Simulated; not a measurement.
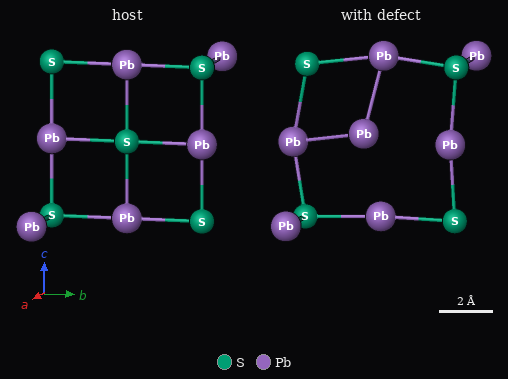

Left: perfect PbS. Right: the same region with one point defect, after relaxing the atoms in a supercell of 64 sites. Style: ball-and-stick. Shown: the atoms within 5.4 Å of one point, in a slice 3.4 Å thick across the line of sight, slightly off an axis.

These are results of DFT, PBEsol, PAW, plane waves, not measurements. Settings: plane-wave cutoff 420 eV; k-point mesh 1 × 1 × 1; mesh shifted by (0.25, 0.25, 0.25); collinear spin. Fermi-Dirac smearing of 0.01 eV. A uniform background neutralises the charged cell. The axes drawn are those of the host's conventional cell.

**What kind of defect was made?**

A sulfur atom is replaced by lead.

The charge state of the cell is +1.

**What does the relaxation do around it?**

In the host the S atom has 6 Pb at 2.95 Å; the Pb atom ends with 6 Pb at 2.99 to 3.34 Å, 2 S at 3.43 to 3.46 Å. Of the host's atoms, a lead atom moves furthest from its site, by 0.59 Å. The Pb atom itself moves about 0.75 Å from where it was put, the exact value depending on how a shift of the host is counted. The cell's net moment is 1.00 μB.

Limits of the set-up: the cell is charged, on a uniform background, and energies carry no finite-size correction.

The PBEsol relaxation behind this (64 atoms in its input) took 11 s of wall time on one NVIDIA GB200 GPU, with 8 threads of Arm Neoverse V2. The command was `dft run in.yaml --threads 8 --pin off --max-ram 118750MiB --runs-dir r --events-out ev --progress --plain --backend cuda --devices 0, --max-vram 170GiB`. The machine was shared, and the program was a development build.
